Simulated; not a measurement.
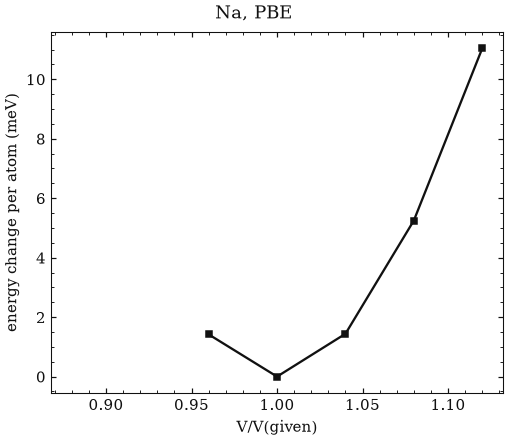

The picture above shows the energy change per atom against V/V(given) for Na, space group Fm-3m (No. 225).

Cell as given: a = 3.743 Å, b = 3.743 Å, c = 3.743 Å, α = 60.00°, β = 60.00°, γ = 60.00°; 1 atom.

Computed with an electronic-structure code: plane-wave DFT, scalar-relativistic PAW made under PBE with cores redone for the functional, no dispersion; the given relaxed cell is scaled uniformly, energy at zero smearing counts from the unscaled cell, pressure at the given Fermi-Dirac smearing is positive in compression. Level: PBE, no spin polarisation.

- wave cutoff: 420 eV
- smearing width: 0.1 eV
- k mesh: 17×17×17

V(given) is 37.09 Å³/atom.

The points at V/V(given) 0.88 and 0.92 are left out of the plot. What values does the calculation give there?

```
V/V(given)  energy change per atom (meV)
      0.88                         15.38
      0.92                          6.30
```

Run times: 7 timed runs behind this (PBE equation of state) took 3.7 to 4.6 s of wall time each (median 4.2 s), on one thread (processor not recorded). The program was a development build.
